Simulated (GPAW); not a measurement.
# Ge (P-3m1) in GPAW: reference runs

Aim: a first look at Ge with PBE, on the cell as given.

Everything below comes from runs of GPAW 26.7.0. Logs are shortened: lines on timing, memory, paths and dates and some standing lists are left out, and cuts for length are marked. The log counts tension as positive stress, the text compression.

## 1. Starting point

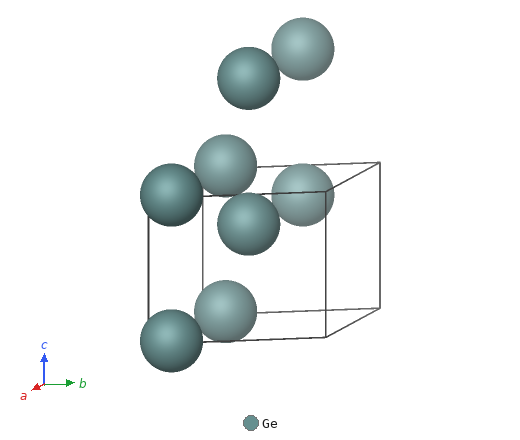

The structure, seen slightly off an axis (germanium teal).

The cell was built by a generator and needn't be a form met in nature.

## 2. Single point, PBE

Input file run.py:

```python
from ase import Atoms
from ase.dft.bandgap import bandgap
from ase.io import write
from ase.units import Bohr, GPa
from gpaw import GPAW, PW
from gpaw.elf import elf_from_dft_calculation

atoms = Atoms(['Ge', 'Ge'],
              cell=[[4.0904091952, 0.0, 0.0],
                    [-2.0452045976, 3.5423982749, 0.0],
                    [0.0, 0.0, 3.32658]],
              scaled_positions=[[0.66667, 0.33333, 0.14086],
                                [0.3333366667, 0.6666633333, 0.85914]],
              pbc=True)

calc = GPAW(mode=PW(600),
            xc='PBE',
            kpts={'size': (8, 8, 8), 'gamma': True},
            occupations={'name': 'fermi-dirac', 'width': 0.05},
            nbands=11,
            convergence={'density': 1e-05, 'energy': 1e-05},
            maxiter=150,
            txt='gpaw.txt')
atoms.calc = calc
energy = atoms.get_potential_energy()
forces = atoms.get_forces()
stress = atoms.get_stress()
calc.write('gs.gpw')
write('result.traj', atoms)
print(f'Energy: {energy:.6f} eV')
print('Forces (eV/A):')
print(forces.round(4))
print('Stress (GPa):', (stress / GPa).round(3))
print('Fermi level:', round(calc.get_fermi_level(), 4), 'eV')
print(f'Gap: {bandgap(calc)[0]:.4f} eV, direct: {bandgap(calc, direct=True)[0]:.4f} eV')

# fields on the real-space grid
write('density.cube', atoms, data=calc.get_pseudo_density() * Bohr**3)
write('potential.cube', atoms, data=calc.get_electrostatic_potential())
write('elf.cube', atoms, data=elf_from_dft_calculation(calc).data)
```

Potentials or basis: GPAW PAW data sets (gpaw-data 1.2.1), pw.

Launch:

```console
$ OMP_NUM_THREADS=1 python run.py
```

gpaw.txt:

```text
__  _  _
 | _ |_)|_||  |
 |__||  | ||/\| - 26.7.0

Input parameters:
  mode=PW(ecut=600.0),
  convergence={'density': 1e-05, 'energy': 1e-05},
  kpts=MonkhorstPack(size=(8, 8, 8), gamma=True),
  maxiter=150,
  nbands=11,
  occupations=Occupations(name='fermi-dirac', width=0.05),
  xc=XC(name='PBE')

Diagonalizing LCAO Hamiltonian
Converting LCAO to pw mode

        Ge

            Ge

Atoms  # Å, Bohr magnetons
|   | symbol |        x |        y |        z |    initial magnetic moments |
|---|--------|----------|----------|----------|-----------------------------|
| 0 |     Ge | 2.045225 | 1.180788 | 0.468582 | ( 0.0000,  0.0000,  0.0000) |
| 1 |     Ge | 0.000020 | 2.361587 | 2.857998 | ( 0.0000,  0.0000,  0.0000) |

Unit cell  # Å
| periodic |         x |        y |        z |  lengths |     angles |
|----------|-----------|----------|----------|----------|------------|
|      yes |  4.090409 | 0.000000 | 0.000000 | 4.090409 |  90.000000 |
|      yes | -2.045205 | 3.542398 | 0.000000 | 4.090409 |  90.000000 |
|      yes |  0.000000 | 0.000000 | 3.326580 | 3.326580 | 120.000000 |

Number of symmetries: 2
Symmetry operations  # r_c * U_cc + t_c -> r_c
|   | kind |            matrix            |
|---|------|------------------------------|
| 0 |  E   |  1, 0, 0,  0, 1, 0,  0, 0, 1 |
| 1 |  σ   |  0,-1, 0, -1, 0, 0,  0, 0, 1 |

BZ-sampling:
  Number of BZ points: 512
  Number of IBZ points: 150

  Monkhorst-Pack size: [8, 8, 8]
  Monkhorst-Pack shift: [0.0625, 0.0625, 0.0625]

K-points  # in reciprocal-cell coordinates
|     |                                coordinates |     weight |
|-----|--------------------------------------------|------------|
|   0 | (  0.00000000,   0.00000000,   0.00000000) | 0.00195312 |
|   1 | (  0.00000000,   0.00000000,   0.12500000) | 0.00390625 |
|   2 | (  0.00000000,   0.00000000,   0.25000000) | 0.00390625 |
|   3 | (  0.00000000,   0.00000000,   0.37500000) | 0.00390625 |
|   4 | (  0.00000000,   0.00000000,   0.50000000) | 0.00195312 |
|   5 | (  0.12500000,  -0.12500000,  -0.37500000) | 0.00390625 |
|   6 | (  0.12500000,  -0.12500000,  -0.25000000) | 0.00390625 |
|   7 | (  0.12500000,  -0.12500000,  -0.12500000) | 0.00390625 |
|   8 | (  0.12500000,  -0.12500000,   0.00000000) | 0.00390625 |
|   9 | (  0.12500000,  -0.12500000,   0.12500000) | 0.00390625 |
| ... |                                            |            |
| 149 | (  0.50000000,   0.50000000,   0.50000000) | 0.00195312 |

Plane wave coefficients: 1639
Cutoff: 600.0 eV

Spin-components: 1 (collinear spins)
Bands:           11
Projectors:      10
Spin-degeneracy: 2
Datatype:        complex128

Parallelization:
  kpt:    1
  domain: 1
  band:   1

Density:
  Valence electrons: 8.0
  Components: 1
  Grid points: [24 24 20]
  Charge: 0.0  # |e|

Potential:
  Grid points: [24 24 20]

species:
  Ge:
    name:    Germanium
    Z:       32.0
    valence: 4
    core:    28
    charge:  0.0  # [|e|]
    compensation charges:
      type: gauss
      rc: 0.32  # [Å]
      lmax: 2
    cutoffs:
      filter: 1.77  # [Å]
      core: 3.42  # [Å]
    projectors
    | kind |    occ | energy [eV] | rcut [Å] |
    |------|--------|-------------|----------|
    |   4s |  2.000 |     -11.726 |    1.005 |
    |   4p |  2.000 |      -3.896 |    1.005 |
    |    s |        |      15.485 |    1.005 |
    |    p |        |      23.315 |    1.005 |
    |    d |        |       0.000 |    1.005 |

    Using partial waves for Ge as LCAO basis

Reference energy: -114195.275705  # eV

eigensolver:
  PPCG
  Converge bands: occupied
  niter=2

density mixing:
  MSR1-Mixer
  Pratt-step length: 0.05
  Maximum mixing coefficient: 0.75
  Old densities: 10
  SVD Regularization: 0.005
  Good broyden scale: 1.0
  Trust region scale: 1.0
  Backstep threshold: 4.0
  History deletion threshold: 6.0
  Fourier metric: weight=20.0, sigma=0.015

occupation numbers:
  Fermi-Dirac:
    width: 0.0500  # eV

poisson solver:
  ecut: 4800.0  # eV

xc functional:
  name: PBE with 2 nearest neighbor stencil

convergence criteria:
[... 6 lines left out ...]
|iter     | |      energy | eigst |  dens |
|---------|-|-------------|-------|-------|
|iter:   1| |   -8.448784 | -0.51 |       |
|iter:   2| |   -8.447239 | -2.85 | -1.06 |
|iter:   3| |   -8.426610 | -3.00 | -1.08 |
|iter:   4| |   -8.426006 | -4.25 | -1.66 |
|iter:   5| |   -8.426038 | -5.50 | -2.53 |
|iter:   6| |   -8.426045c| -6.86 | -3.17 |
|iter:   7| |   -8.426045c| -7.89c| -3.76 |
|iter:   8| |   -8.426045c| -8.36c| -4.90 |
|iter:   9| |   -8.426045c| -8.98c| -5.42c|

Converged in 9 steps
Energy contributions relative to reference atoms: (reference = -114195.275705)

Energy contributions:
  Kinetic:          13.647001
  Coulomb:         -13.100793
  Zero:             -0.002394
  External:          0.000000
  Xc:               -8.965618
  Entropy:          -0.008483
  Spinorbit:         0.000000
  ----------------------------
  Free energy:      -8.430286
  Extrapolated:     -8.426045

dipole moment: (0.000237, 0.000156, 0.000206)  # |e|*Ang

Fermi level: 5.153
Eigenvalues  # (at kpt = [0.000, 0.000, 0.000])
| band index |      eig [eV] | occ [0-2] |
|------------|---------------|-----------|
|          0 |        -6.756 |     2.000 |
|          1 |         2.612 |     2.000 |
|          2 |         4.100 |     2.000 |
|          3 |         4.100 |     2.000 |
|          4 |         7.538 |     0.000 |
|          5 |         8.134 |     0.000 |
|          6 |         8.134 |     0.000 |
|          7 |         8.411 |     0.000 |
|          8 |        11.939 |     0.000 |
|          9 |        17.319 |     0.000 |
|         10 |        18.567 |     0.000 |

No gap
No difference between direct/indirect transitions

Forces  # eV/Ang
|        x |        y |        z |
|----------|----------|----------|
|  0.00000 | -0.00000 |  0.02248 |  # Ge   0
| -0.00000 |  0.00000 | -0.02249 |  # Ge   1

Stress tensor  # eV/Ang^3
|        x |         y |         z |
|----------|-----------|-----------|
| 0.001585 |  0.000000 |  0.000000 |
| 0.000000 |  0.001585 | -0.000000 |
| 0.000000 | -0.000000 |  0.026783 |

# Writing to gs.gpw (mode='')
```

Run time: 20 s. Hardware: 1 thread of Intel Xeon 6975P-C (Granite Rapids), shared host; peak memory 0.22 GiB.

What came out:

| Property | Result |
| --- | --- |
| Free energy | -8.4303 eV |
| Pressure | -1.6 GPa |
| Largest force | 0.022 eV/Å |
| Band gap on the k mesh | none (metal or under the smearing width) |

Forces on the atoms (eV/Å):
```
Ge   0.000  0.000  0.022
Ge   0.000  0.000 -0.022
```

Stress tensor (GPa, compression positive):
```
-0.25  0.00  0.00
 0.00 -0.25  0.00
 0.00  0.00 -4.29
```

Levels at points of the mesh, in eV from the Fermi level:
| k point | band 1 | band 2 | band 3 | band 4 | band 5 | band 6 | band 7 |
| --- | --- | --- | --- | --- | --- | --- | --- |
| (0.00, 0.00, 0.00) | -11.91 | -2.54 | -1.05 | -1.05 | 2.39 | 2.98 | 2.98 |
| (0.00, 0.00, 0.50) | -10.10 | -6.29 | 0.41 | 0.41 | 0.85 | 2.79 | 3.87 |
| (0.50, 0.00, 0.00) | -9.96 | -8.14 | -2.57 | -0.32 | 3.38 | 3.80 | 7.04 |
| (0.50, 0.00, 0.50) | -8.22 | -6.57 | -3.77 | -2.13 | -0.95 | 2.38 | 3.84 |
| (0.50, 0.50, 0.00) | -9.96 | -8.14 | -2.57 | -0.32 | 3.38 | 3.80 | 7.04 |
| (0.50, 0.50, 0.50) | -8.22 | -6.57 | -3.77 | -2.13 | -0.95 | 2.38 | 3.84 |

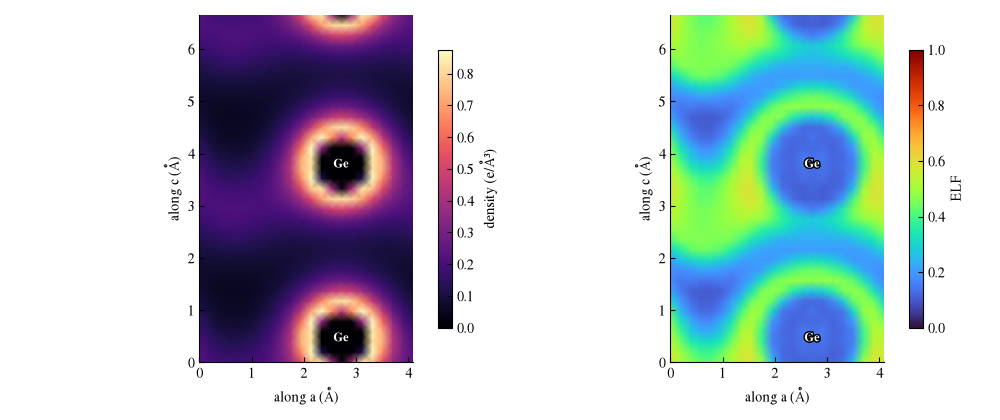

Density (left) and ELF (right) in the ac plane at y = 0.333 (fractional), which holds Ge. Only atoms in the plane are labelled. Both are smooth PAW fields of the valence electrons: close to the nuclei they are not physical.

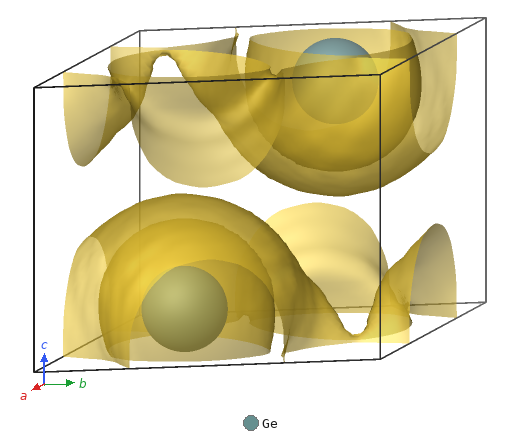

Surface of ELF = 0.42, just under the lower of the main maxima, in one cell; it is cut at the cell's faces.

ELF peaks at 0.70 on the Ge–Ge line, 1.3 Å from Ge; 0.48 beside Ge, off the lines to its neighbours, 1.1 Å from Ge.
